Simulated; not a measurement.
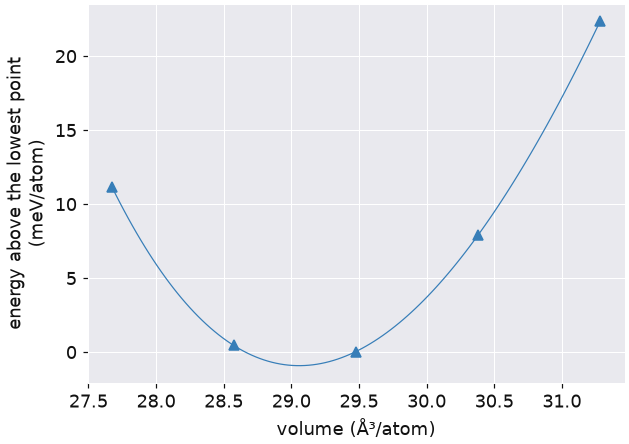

The figure shows the energy above the lowest point against volume for GaSb, space group F-43m (No. 216) (one of a set of cubic test structures, which need not be the stable phase).

How it was computed, with a development build: equation of state of a cubic crystal from periodic Kohn-Sham density functional theory without spin, third-order Birch-Murnaghan fit to the free energies; pressure corrected for the finite basis. Level: HSE06.

```csv
setting,value
structure type,zinc blende
atoms in cell,2
space group number,216
lattice centring,face-centred primitive
k mesh,4×4×4
occupation method,Fermi–Dirac
occupation width,0.1 eV
wave cutoff,420 eV
datasets,soft-1 PAW
density tolerance,1e-10 eV
bands,18
density cutoff ratio,4
search for lower states,default
exchange singularity,regularized
```

From this curve and the settings, what does the calculation give for the pressure at the same points?

The pressure falls from 2.929 GPa at volume 27.67 Å³/atom to −3.022 GPa at 31.28 Å³/atom, and changes sign near 29.08 Å³/atom.

```json
{"volume (Å³/atom)": "27.67", "pressure (GPa)": "2.929"}
{"volume (Å³/atom)": "28.58", "pressure (GPa)": "0.930"}
{"volume (Å³/atom)": "29.48", "pressure (GPa)": "-0.720"}
{"volume (Å³/atom)": "30.38", "pressure (GPa)": "-2.042"}
{"volume (Å³/atom)": "31.28", "pressure (GPa)": "-3.022"}
```

Note: coarse k-mesh, values are not converged in k.
